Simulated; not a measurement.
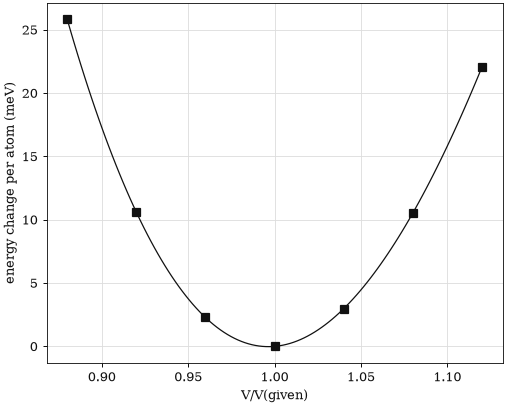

The figure shows the energy change per atom against V/V(given).

Method: plane-wave DFT, scalar-relativistic PAW made under PBE with cores redone for the functional, no dispersion; the given relaxed cell is scaled uniformly, energy at zero smearing counts from the unscaled cell, pressure at the given Fermi-Dirac smearing is positive in compression. Level: r2SCAN, no spin polarisation.

For which of these solids was it computed?
A. Se, P6/mmm (No. 191), 29.4 Å³/atom
B. Rb, Fm-3m (No. 225), 95.6 Å³/atom
C. Ba, P6/mmm (No. 191), 66.5 Å³/atom

Answer. C, Ba: energy change per atom from 0.00 meV to 25.82 meV, V0 66.22 Å³/atom, B0 7.98 GPa. The others give: Se, energy change per atom from −0.86 meV to 80.90 meV, V0 30.02 Å³/atom, B0 38.9 GPa; Rb, energy change per atom from 0.00 meV to 12.73 meV, V0 95.19 Å³/atom, B0 2.64 GPa.

Timing: 21 timed runs behind this (r2SCAN equation of state) took 7.6 to 57 s of wall time each (median 28 s), on one thread of Intel Xeon Platinum 8259CL (Skylake/Cascade Lake). The hosts were shared, so the times are rough. The program was a development build.
